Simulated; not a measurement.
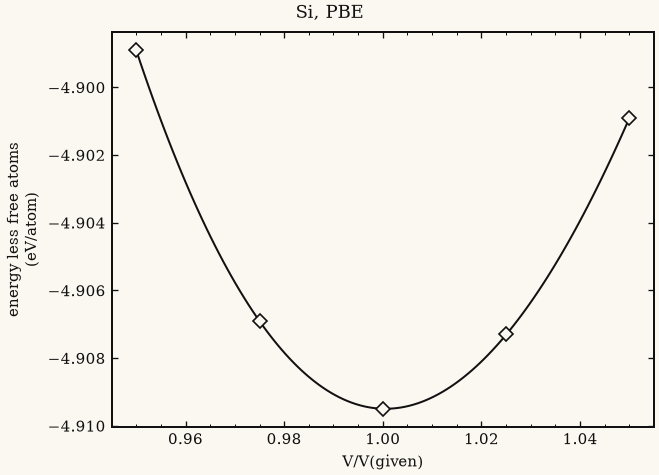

The plot gives the computed energy less free atoms against V/V(given) for Si, space group P6_3/mmc (No. 194).

The given structure:
```
Si
1.0
     2.68975    0.00000    0.00000
    -1.34488    2.32939    0.00000
     0.00000    0.00000    4.57294
Si
2
Cartesian
  0.0000 1.5529 1.1432
  1.3449 0.7765 3.4297
```

Calculation: periodic Kohn-Sham DFT of a crystal at fixed atoms, scaled to the stated factor times the given cell; pressure positive in compression, energy less spherical unpolarised free atoms. Level: PBE.

method all-electron LAPW; relativity scalar; k mesh 15×15×8; occupations Fermi–Dirac; smearing width 0.05 eV; basis error target 1 (meV/atom); nucleus Gaussian.

V(given) is 14.33 Å³/atom.

From this curve and the settings, what does the calculation give for the pressure at the same points?

The pressure falls from 4.998 GPa at V/V(given) 0.950 to −3.678 GPa at 1.050, and changes sign near 1.000.

| V/V(given) | pressure (GPa) |
| --- | --- |
| 0.950 | 4.998 |
| 0.975 | 2.308 |
| 1.000 | 0.028 |
| 1.025 | −1.946 |
| 1.050 | −3.678 |

Caveats: the atomic fractions, and in a volume scan the shape, are frozen while scaling, which makes layered, chain and framework solids too stiff.

Timing: 5 timed runs behind this (inputs of 2 atoms) needed 5.9 to 8.3 s of wall time each (median 6 s), on one thread of Arm Neoverse V2. Launch command: `dft run input.yaml --threads 1 --pin off --max-ram 2048MiB --backend cpu --events-out ev --progress --plain --runs-dir out`. The hosts were shared with other jobs. The program was a development build.
